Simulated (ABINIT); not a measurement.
B: optical-spectrum calculation (part 2 of 2)

The same run, continued: B (Pm-3m, 1 atom in the cell); Kohn-Sham DFT of a periodic cell, LDA, PseudoDojo NC SR LDA v0.4.1 standard, no spin polarisation (ABINIT 10.8.3); cutoff 761.92 eV, 16×16×16 k-mesh, fermi-dirac of 0.05 eV. The structure was built on a prototype by a generator; it need not be a known phase.

Geometry of the input (Å; fractional positions):
```
1.8852  0.0000  0.0000
0.0000  1.8852  0.0000
0.0000  0.0000  1.8852
B  0.5000  0.5000  0.5000
```

What the program printed, continued
```
--- !ResultsGS
iteration_state: {dtset: 1, }
comment   : Summary of ground state results
lattice_vectors:
- [  3.5625873,   0.0000000,   0.0000000, ]
- [  0.0000000,   3.5625873,   0.0000000, ]
- [  0.0000000,   0.0000000,   3.5625873, ]
lattice_lengths: [   3.56259,    3.56259,    3.56259, ]
lattice_angles: [ 90.000,  90.000,  90.000, ] # degrees, (23, 13, 12)
lattice_volume:   4.5216458E+01
convergence: {deltae:  1.243E-14, res2:  7.502E-14, residm:  5.476E-04, diffor: null, }
etotal    :  -2.91608306E+00
entropy   :   0.00000000E+00
fermie    :   3.07418012E-01
cartesian_stress_tensor: # hartree/bohr^3
- [  2.98383413E-04,   0.00000000E+00,   0.00000000E+00, ]
- [  0.00000000E+00,   2.98383413E-04,   0.00000000E+00, ]
- [  0.00000000E+00,   0.00000000E+00,   2.98383413E-04, ]
pressure_GPa:  -8.7787E+00
xred      :
- [  5.0000E-01,   5.0000E-01,   5.0000E-01,  B]
cartesian_forces: # hartree/bohr
- [ -0.00000000E+00,  -0.00000000E+00,  -0.00000000E+00, ]
force_length_stats: {min:   0.00000000E+00, max:   0.00000000E+00, mean:   0.00000000E+00, }
...

 Integrated electronic density in atomic spheres:
 ------------------------------------------------
 Atom  Sphere_radius  Integrated_density
    1        2.00000          2.60171571
================================================================================

 ----iterations are completed or convergence reached----

 Mean square residual over all n,k,spin=   17.867E-07; max=  54.756E-05
 reduced coordinates (array xred) for    1 atoms
       0.500000000000      0.500000000000      0.500000000000
 rms dE/dt=  0.0000E+00; max dE/dt=  0.0000E+00; dE/dt below (all hartree)
    1       0.000000000000      0.000000000000      0.000000000000

 cartesian coordinates (angstrom) at end:
    1      0.94262000000000     0.94262000000000     0.94262000000000

 cartesian forces (hartree/bohr) at end:
    1     -0.00000000000000    -0.00000000000000    -0.00000000000000
 frms,max,avg= 0.0000000E+00 0.0000000E+00   0.000E+00  0.000E+00  0.000E+00 h/b

 cartesian forces (eV/Angstrom) at end:
    1     -0.00000000000000    -0.00000000000000    -0.00000000000000
 frms,max,avg= 0.0000000E+00 0.0000000E+00   0.000E+00  0.000E+00  0.000E+00 e/A
 length scales=  1.000000000000  1.000000000000  1.000000000000 bohr
              =  0.529177210544  0.529177210544  0.529177210544 angstroms
 Fermi (or HOMO) energy (hartree) =   0.30742   Average Vxc (hartree)=  -0.45835
 Eigenvalues (hartree) for nkpt= 120  k points:
 kpt#   1, nband=  6, wtk=  0.00195, kpt=  0.0313  0.0313  0.0313 (reduced coord)
  -0.26550    0.78301    0.78301    0.79942    1.22544    1.22544
      occupation numbers for kpt#   1
   2.00000    0.00000    0.00000    0.00000    0.00000    0.00000
 prteigrs : prtvol=0 or 1, do not print more k-points.

--- !EnergyTerms
iteration_state     : {dtset: 1, }
comment             : Components of total free energy in Hartree
kinetic             :  1.94746092081405E+00
hartree             :  3.82831482470366E-02
xc                  : -1.20728701791287E+00
Ewald energy        : -3.58386690582520E+00
psp_core            :  2.11893524954974E-01
local_psp           : -4.02965355181472E-01
non_local_psp       :  8.05025130604480E-02
internal            : -2.91597917184303E+00
'-kT*entropy'       : -1.03884209252820E-04
total_energy        : -2.91608305605228E+00
total_energy_eV     : -7.93506623635993E+01
band_energy         :  2.74872996663311E-01
...

 Cartesian components of stress tensor (hartree/bohr^3)
  sigma(1 1)=  2.98383413E-04  sigma(3 2)=  0.00000000E+00
  sigma(2 2)=  2.98383413E-04  sigma(3 1)=  0.00000000E+00
  sigma(3 3)=  2.98383413E-04  sigma(2 1)=  0.00000000E+00

-Cartesian components of stress tensor (GPa)         [Pressure= -8.7787E+00 GPa]
- sigma(1 1)=  8.77874309E+00  sigma(3 2)=  0.00000000E+00
- sigma(2 2)=  8.77874309E+00  sigma(3 1)=  0.00000000E+00
- sigma(3 3)=  8.77874309E+00  sigma(2 1)=  0.00000000E+00

================================================================================
== DATASET  2 ==================================================================

--- !DatasetInfo
iteration_state: {dtset: 2, }
dimensions: {natom: 1, nkpt: 120, mband: 12, nsppol: 1, nspinor: 1, nspden: 1, mpw: 326, }
cutoff_energies: {ecut:  28.0, pawecutdg:  -1.0, }
electrons: {nelect:   3.00000000E+00, charge:   0.00000000E+00, occopt:   3.00000000E+00, tsmear:   1.83746611E-03, }
meta: {optdriver: 0, ionmov: 0, optcell: 0, iscf: -3, paral_kgb: 0, }
...

 mkfilename : getden/=0, take file _DEN from output of DATASET   1.

 Exchange-correlation functional for the present dataset will be:
  LDA: Perdew-Wang 92 LSD fit to Ceperley-Alder data - ixc=7
  J.P.Perdew and Y.Wang, PRB 45, 13244 (1992)

 Real(R)+Recip(G) space primitive vectors, cartesian coordinates (Bohr,Bohr^-1):
 R(1)=  3.5625873  0.0000000  0.0000000  G(1)=  0.2806949  0.0000000  0.0000000
 R(2)=  0.0000000  3.5625873  0.0000000  G(2)=  0.0000000  0.2806949  0.0000000
 R(3)=  0.0000000  0.0000000  3.5625873  G(3)=  0.0000000  0.0000000  0.2806949
 Unit cell volume ucvol=  4.5216458E+01 bohr^3
 Angles (23,13,12)=  9.00000000E+01  9.00000000E+01  9.00000000E+01 degrees

 getcut: wavevector=  0.0000  0.0000  0.0000  ngfft=  18  18  18
         ecut(hartree)=     28.000   => boxcut(ratio)=   2.12111
--------------------------------------------------------------------------------

================================================================================

--- !BeginCycle
iteration_state: {dtset: 2, }
solver: {iscf: -3, nstep: 120, nline: 4, wfoptalg: 0, }
tolerances: {tolwfr: 1.00E-12, }
...

     iter   Etot(hartree)      deltaE(h)  residm     vres2
 Non-SCF case, kpt    1 (  0.03125  0.03125  0.03125), residuals and eigenvalues=
  2.17E-13  8.58E-13  4.86E-14  4.81E-14  3.90E-14  7.28E-14  2.14E-13  5.40E-13
  6.79E-13  3.94E-13  3.02E-07  6.75E-06
 -2.6550E-01  7.8301E-01  7.8301E-01  7.9942E-01  1.2254E+00  1.2254E+00
  1.5172E+00  2.2338E+00  2.2474E+00  2.2474E+00  2.5716E+00  2.5716E+00
 prteigrs : prtvol=0 or 1, do not print more k-points.

--- !ResultsGS
iteration_state: {dtset: 2, }
comment   : Summary of ground state results
lattice_vectors:
- [  3.5625873,   0.0000000,   0.0000000, ]
- [  0.0000000,   3.5625873,   0.0000000, ]
- [  0.0000000,   0.0000000,   3.5625873, ]
lattice_lengths: [   3.56259,    3.56259,    3.56259, ]
lattice_angles: [ 90.000,  90.000,  90.000, ] # degrees, (23, 13, 12)
lattice_volume:   4.5216458E+01
convergence: {deltae:  0.000E+00, res2:  0.000E+00, residm:  9.972E-13, diffor:  0.000E+00, }
etotal    :  -2.91608306E+00
entropy   :   0.00000000E+00
fermie    :   3.07418011E-01
cartesian_stress_tensor: null
pressure_GPa: null
xred      :
- [  5.0000E-01,   5.0000E-01,   5.0000E-01,  B]
cartesian_forces: null
force_length_stats: {min: null, max: null, mean: null, }
...

 Integrated electronic density in atomic spheres:
 ------------------------------------------------
 Atom  Sphere_radius  Integrated_density
    1        2.00000          2.60171571
================================================================================

 ----iterations are completed or convergence reached----

 Mean square residual over all n,k,spin=   32.615E-14; max=  99.716E-14
 reduced coordinates (array xred) for    1 atoms
       0.500000000000      0.500000000000      0.500000000000

 cartesian coordinates (angstrom) at end:
    1      0.94262000000000     0.94262000000000     0.94262000000000
 length scales=  1.000000000000  1.000000000000  1.000000000000 bohr
              =  0.529177210544  0.529177210544  0.529177210544 angstroms
 Eigenvalues (hartree) for nkpt= 120  k points:
 kpt#   1, nband= 12, wtk=  0.00195, kpt=  0.0313  0.0313  0.0313 (reduced coord)
  -0.26550    0.78301    0.78301    0.79942    1.22544    1.22544    1.51718    2.23379
   2.24735    2.24735    2.57160    2.57161
      occupation numbers for kpt#   1
   2.00000    0.00000    0.00000    0.00000    0.00000    0.00000    0.00000    0.00000
   0.00000    0.00000    0.00000    0.00000
 prteigrs : prtvol=0 or 1, do not print more k-points.

--- !EnergyTerms
iteration_state     : {dtset: 2, }
comment             : Components of total free energy in Hartree
kinetic             :  1.94746090616757E+00
hartree             :  3.82831482470366E-02
xc                  : -1.20728701791287E+00
Ewald energy        : -3.58386690582520E+00
psp_core            :  2.11893524954974E-01
local_psp           : -4.02965355181472E-01
non_local_psp       :  8.05025231167785E-02
internal            : -2.91597917643318E+00
'-kT*entropy'       : -1.03884209227569E-04
total_energy        : -2.91608306064240E+00
...

--- !EnergyTermsDC
iteration_state     : {dtset: 2, }
comment             : '"Double-counting" decomposition of free energy'
band_energy         :  2.74872993093626E-01
Ewald energy        : -3.58386690582520E+00
psp_core            :  2.11893524954974E-01
xc_dc               :  1.81121215933644E-01
internal            : -2.91597917184295E+00
'-kT*entropy'       : -1.03884209227569E-04
total_energy_dc     : -2.91608305605218E+00
...

================================================================================
== DATASET  3 ==================================================================

--- !DatasetInfo
iteration_state: {dtset: 3, }
dimensions: {natom: 1, nkpt: 120, mband: 8, nsppol: 1, nspinor: 1, nspden: 1, mpw: 326, }
cutoff_energies: {ecut:  28.0, pawecutdg:  -1.0, }
electrons: {nelect:   3.00000000E+00, charge:   0.00000000E+00, occopt:   3.00000000E+00, tsmear:   1.83746611E-03, }
meta: {optdriver: 8, wfk_task: 7, }
...

 mkfilename : getwfk/=0, take file _WFK from output of DATASET   2.

 Exchange-correlation functional for the present dataset will be:
  LDA: Perdew-Wang 92 LSD fit to Ceperley-Alder data - ixc=7
  J.P.Perdew and Y.Wang, PRB 45, 13244 (1992)

--------------------------------------------------------------------------------

 Computation of velocity matrix elements (DDK)

 Parameters extracted from the Abinit header:
    ecut:     28.0
    nkpt:    4096
    mband:   12
    nsppol:  1
    nspinor: 1
    useylm:  0
    inclvkb: 2
    bmin: 1, bmax: 12
    Computing diagonal and off-diagonal matrix elements
    Between band index bmin: 1, bmax: 12

== END DATASET(S) ==============================================================
================================================================================

 -outvars: echo values of variables after computation  --------
            acell      1.0000000000E+00  1.0000000000E+00  1.0000000000E+00 Bohr
           etotal1    -2.9160830561E+00
           etotal2    -2.9160830561E+00
           etotal3     0.0000000000E+00
            fcart1    -0.0000000000E+00 -0.0000000000E+00 -0.0000000000E+00
            fcart3     0.0000000000E+00  0.0000000000E+00  0.0000000000E+00
            rprim      3.5625872816E+00  0.0000000000E+00  0.0000000000E+00
                       0.0000000000E+00  3.5625872816E+00  0.0000000000E+00
                       0.0000000000E+00  0.0000000000E+00  3.5625872816E+00
           strten1     2.9838341279E-04  2.9838341279E-04  2.9838341279E-04
                       0.0000000000E+00  0.0000000000E+00  0.0000000000E+00
           strten3     0.0000000000E+00  0.0000000000E+00  0.0000000000E+00
                       0.0000000000E+00  0.0000000000E+00  0.0000000000E+00
           xangst      9.4262000000E-01  9.4262000000E-01  9.4262000000E-01
             xred      5.0000000000E-01  5.0000000000E-01  5.0000000000E-01
 Calculation completed.
```

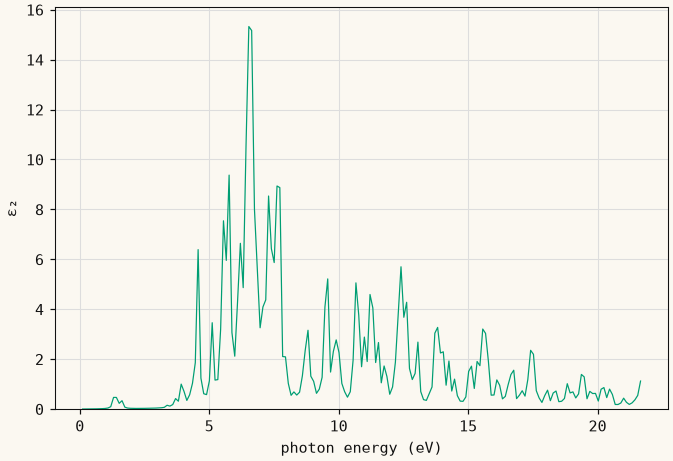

Fig. 1: Imaginary part of the dielectric function (first component that the program prints). The highest peak, 15.3, lies at 6.53 eV.

Summary

```csv
quantity,value
outcome,converged
space group (tolerance 0.01 Å),Pm-3m (221)
electrons treated,3
free energy,−79.3507 eV
Fermi energy,8.365 eV
pressure,−8.78 GPa
largest force (length of the vector),under 0.001 eV/Å
wall time,16 s
peak memory,0.4 GiB
```

Remarks

Points of doubt noted for this run: cutoff too low for stress; no intraband term. The cell is under a tension of 8.8 GPa at this level, so it is not at its equilibrium volume.

Hardware: one thread of Arm Neoverse V1. The host was shared with other jobs.
